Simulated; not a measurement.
Ru (I4/mmm, No. 139): coordinates from a relaxation with the program, DFT r2SCAN, scalar-relativistic, plane waves, PAW; the starting structure was generated, so it need not be a known form of this composition.

```
Ru
1.0
     2.72795    0.00000    0.00000
     0.00000    2.72795    0.00000
     0.00000    0.00000    8.12943
Ru
4
Cartesian
  1.3640 1.3640 2.8488
  0.0000 0.0000 1.2159
  0.0000 0.0000 6.9135
  1.3640 1.3640 5.2807
```

Q: What will a projected-potential map along [001] show? Computed as the sum of neutral-atom potentials (tabulated electron scattering factors, B = 0.5 Å²) projected along the beam and smoothed by 0.25 Å; brighter is more positive. The display is stretched by a gamma of 0.7; percentages refer to the linear signal.

A: The columns repeat on a square net with a repeat of 1.93 Å (plane group p4mm). All columns are alike (Ru). The shortest distance between visible columns is 1.93 Å in projection. Along the beam the structure repeats every 8.13 Å (by the cell; the image doesn't show it).

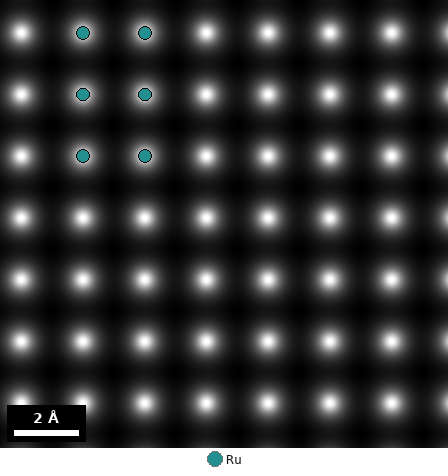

The simulated image, with the columns of the model marked in one corner.

Time and hardware: the r2SCAN cell relaxation behind this (2 atoms in its input) took 3 min on one thread (processor not recorded). The program was a development build.
